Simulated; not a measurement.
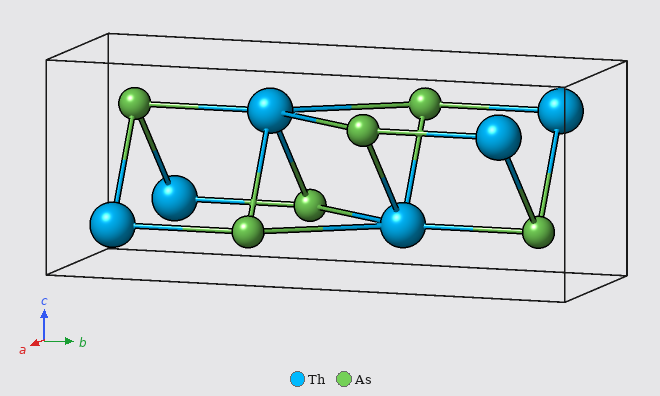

Crystal structure, ball-and-stick style, seen slightly off an axis. The wireframe shows the conventional unit cell.

ThAs, space group Cmcm (No. 63), a = 3.938 Å, b = 11.557 Å, c = 4.572 Å, α = 90.00°, β = 90.00°, γ = 90.00°. The initial geometry was a structure type filled with these elements by a generator (whether the compound takes this form wasn't checked). Earlier steps of the study may have refined or changed the cell and positions. It was run through an electronic-structure code as a DFT input.

This one geometry was computed with an electronic-structure code (DFT, plane waves, PAW) at five levels of theory: r2SCAN, PBE with spin-orbit coupling, LDA, PBE and PBEsol.

Which level gives the highest pressure at this volume, and what does that say about its equilibrium volume?

Highest: r2SCAN (0.0 GPa), PBE with spin-orbit coupling (-0.2 GPa) and PBE (-0.1 GPa), which points to the largest equilibrium volume. Lowest, with the smallest volume: LDA (-5.3 GPa). Levels within 0.5 GPa of each other can't be told apart.

How does the band gap change with the level of theory?

All levels give a metal.

Collect the results in a table.

| level | cutoff (eV) | k-mesh of the run's cell | gap (eV) | pressure (GPa) |
| --- | --- | --- | --- | --- |
| r2SCAN | 500 | 10×10×8 | metal | 0.0 |
| PBE with spin-orbit coupling | 420 | 10×10×8 | metal | -0.2 |
| LDA | 420 | 10×10×8 | metal | -5.3 |
| PBE | 420 | 10×10×8 | metal | -0.1 |
| PBEsol | 420 | 10×10×8 | metal | -3.6 |

Gaps are taken on the k-mesh, the band path or extra points of each run.

Wall time of the runs with 4 atoms in the input: PBEsol single point, 17 s; LDA single point, 20 s; r2SCAN single point, 37 s; PBE single point, 73 s; PBE single point with spin-orbit coupling, 2.2 min. They ran on 2 threads (processor not recorded). Each time covers all that its run computed. The program was a development build.
